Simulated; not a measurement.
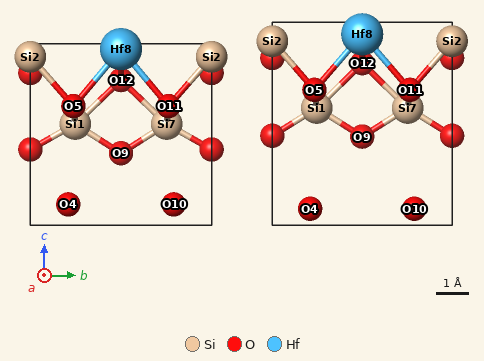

Two geometries of solid HfSi3O8 (built on the tetragonal host type), drawn at one scale. One is the start of a relaxation, the other its converged end. The picture is a ball-and-stick view of the cell of the calculation, seen along the a axis.

These are results of DFT, r2SCAN, plane waves, PAW, not measurements. (plane-wave cutoff 500 eV; k-point mesh 6 × 4 × 4; occupations fermi dirac; smearing width 0.02 eV; no spin polarisation; cell and atoms relaxed; force threshold 0.005 eV/Å)

Question: Which of the two is the end point?

Answer: The left one is the relaxed one. An O atom moves most relative to the cell: 0.24 Å along −c. By element the largest moves are O 0.24 Å, Hf 0.16 Å, Si 0.12 Å. Cell: a 3.538 → 3.444 Å (−2.7 %), b 5.766 → 5.815 Å (+0.9 %), c 6.503 → 5.822 Å (−10.5 %). Volume −12.1 %. Near-neighbour distances that change, for instance: Hf–Hf 3.538 → 3.444 Å, O–Si 1.849 → 1.799 Å, O–Si 1.864 → 1.817 Å, O–Si 2.062 → 2.098 Å. Bond angles that change, for instance: Si–O–Si 116.0° → 120.9°, O–Hf–O 124.7° → 120.1°, Hf–O–Hf 124.7° → 120.1°. The space group stays Pmm2 (No. 25). The energy falls by 0.198 eV per cell of the calculation in 12 accepted moves (15 points after the start). The largest force component goes from 0.53 to 0.0034 eV/Å. The pressure goes from −6.57 to −0.01 GPa. The line search rejected the trial step at point 9 of the run, counted from 0. At 2 points the geometry stayed and the basis and grid were re-selected for the new cell (energy shift of 11.3 meV per cell of the calculation at most each time). Cost: 2.5 min on 1 × NVIDIA H100 80GB HBM3 with 2 threads of AMD EPYC 7R13 Processor (Zen 3) (shared host), peak memory 1.2 GiB.
